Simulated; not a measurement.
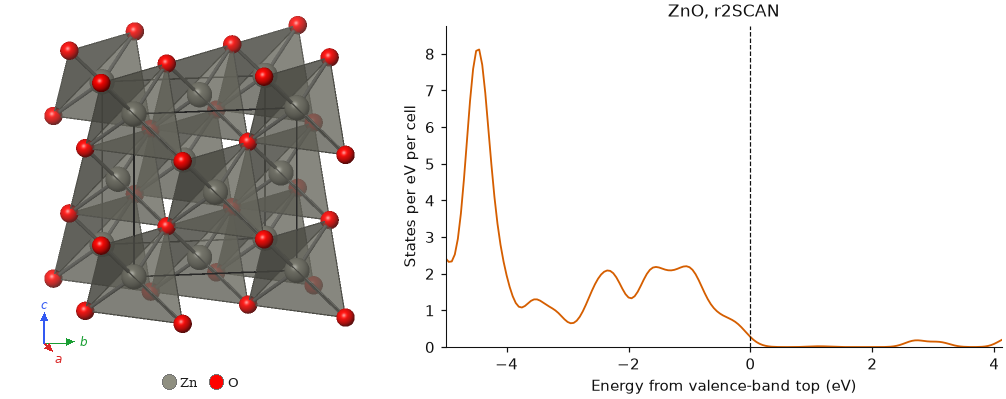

Density of states, beside the structure. Energies are counted from the top of the valence band. The curve is built from the levels of the k mesh with Gaussians 0.4 eV wide, which also blur the band edges.

The material is ZnO, space group F-43m, 2 atoms in the cell, zincblende type.

Computed with an electronic-structure code: DFT, r2SCAN, plane waves, PAW, no spin polarisation, 6×6×6 k mesh, 500 eV cutoff.

### Is there a gap at the Fermi level, and how wide?

There is a gap; over the k points computed it is 1.13 eV (direct among those points).

### Where is the tallest peak of the filled states in the window?

Within the window shown, the tallest peak of the filled states lies 4.4 eV under the valence-band top, at about 8.1 states per eV and cell.

The r2SCAN single point behind this (2 atoms in its input) took 1.2 s on 4 threads (processor not recorded). The program was a development build.
